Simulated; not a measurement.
System: HgTe.

Computed with an electronic-structure code: relaxed lattice of one prototype by several density functionals, zero stress, symmetry kept, spin-unpolarised plane waves. All runs: no spin-orbit coupling.

- prototype: h-MgO (five-fold)
- atoms in cell: 4
- periodic directions: 3

Predict the volume per atom by functional. The cases: r2SCAN; LDA; PBEsol; PBE.

The least value, 31.834 Å³, is that of LDA, and the largest, 37.579 Å³, that of PBE.

```tsv
functional	volume per atom (Å³)	lattice constant a (Å)	lattice constant c (Å)
r2SCAN	36.189	4.820	7.196
LDA	31.834	4.929	6.053
PBEsol	33.835	4.828	6.705
PBE	37.579	4.877	7.298
```

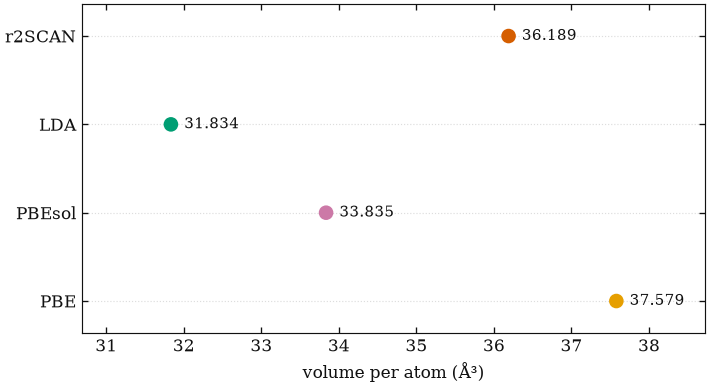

Run times: 4 timed runs behind this (inputs of 4 atoms) needed 62 s to 2.5 min of wall time each, on 2 threads (processor not recorded). The program was a development build.
